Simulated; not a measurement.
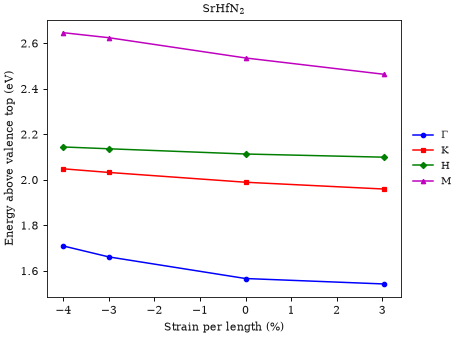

Lowest conduction level at each named k point, counted from the valence-band top at H. The names follow the standardised cell of this lattice; in reduced coordinates of the cell that was run, K is (0.333, 0.333, 0), H is (0.333, 0.333, 0.5) and M is (0.5, 0, 0).

System: SrHfN₂, space group P3m1, 4 atoms in the cell, relaxed with r2SCAN; unstrained, a = 3.683 Å, c = 6.212 Å (hexagonal axes). The cell is strained biaxially in the xy plane; the length along z and the atoms are relaxed again with r2SCAN. Points keep the names and reduced coordinates of the unstrained primitive cell. PBE, built-in PAW set, no spin polarisation, no spin-orbit coupling, 12×12×4 k mesh, 420 eV cutoff.

> How does each level move from −4 % to +3.05 %?

Γ falls by 0.17 eV, K falls by 0.09 eV, H falls by 0.04 eV and M falls by 0.19 eV.

> How fast do the levels move with strain?

Straight lines through the points have slopes of −24 at Γ, −13 at K, −6 at H and −26 at M (meV for each 1 % of strain). The points bend away from straight lines by up to 0.03 eV, so these are means over the range.

> Which of these conduction levels is lowest, and does that change?

The lowest is the one at Γ, over the whole range, so among these points the gap stays indirect.

The values:
```csv
strain,Γ (eV),K (eV),H (eV),M (eV)
−4 %,1.71,2.05,2.14,2.65
−3 %,1.66,2.03,2.14,2.62
0 %,1.57,1.99,2.11,2.54
+3.05 %,1.54,1.96,2.10,2.46
```

Spin-orbit coupling is left out, which matters for Hf. LDA, GGA and most meta-GGA functionals understate gaps. The cell was built by a generator and needn't be a form met in nature.

Timing: 4 timed runs behind this (PBE single point; inputs of 4 atoms) took 4.2 to 5.6 s of wall time each, on 4 threads of Intel Xeon Platinum 8259CL (Skylake/Cascade Lake), where recorded. Some hosts were shared, so the times are rough. The program was a development build.
